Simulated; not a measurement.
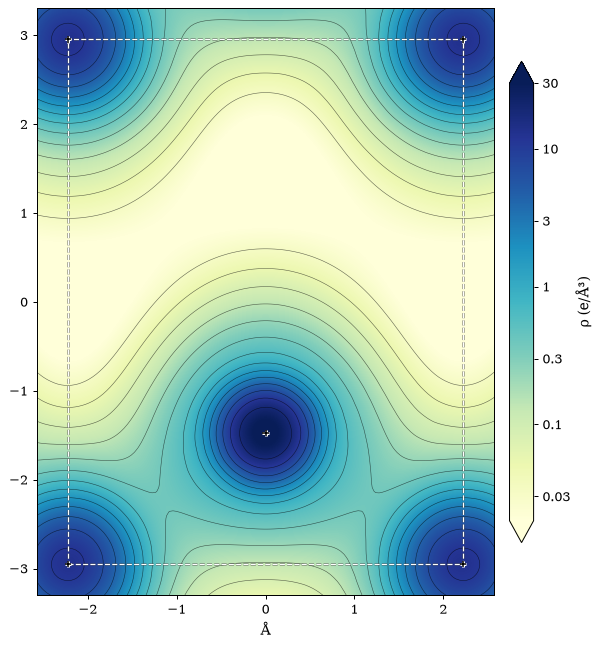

The valence pseudo-density on a plane through atoms (crosses mark nuclei in the plane).

These are results of DFT, PBE, plane waves, PAW, not measurements.

Candidates:
A. InAs, a = 4.45 Å, b = 4.45 Å, c = 5.91 Å, α = 90.00°, β = 90.00°, γ = 90.00°. Space group I-4m2; started from the zincblende prototype, which need not be the ambient phase; changed on purpose from its base cell (epitaxial xy strain +3.0%).
B. GaAs, a = 4.13 Å, b = 4.13 Å, c = 5.52 Å, α = 90.00°, β = 90.00°, γ = 90.00°. Space group I-4m2; started from the zincblende prototype, which need not be the ambient phase; changed on purpose from its base cell (epitaxial xy strain +3.0%).

Question: Which candidate gave the map?

Answer: Candidate A: InAs on the (100) plane of the conventional cell, which holds In and As. In–As (2.67 Å): ρ is about 0.39 e/Å³ halfway.

Run times: of two timed runs behind this (PBE single point; inputs of 2 atoms), the shorter took 2.8 s of wall time and the longer 3.2 s, on 2 threads of AMD EPYC 7R13 (Zen 3). The hosts were shared, so the times are rough. The program was a development build.
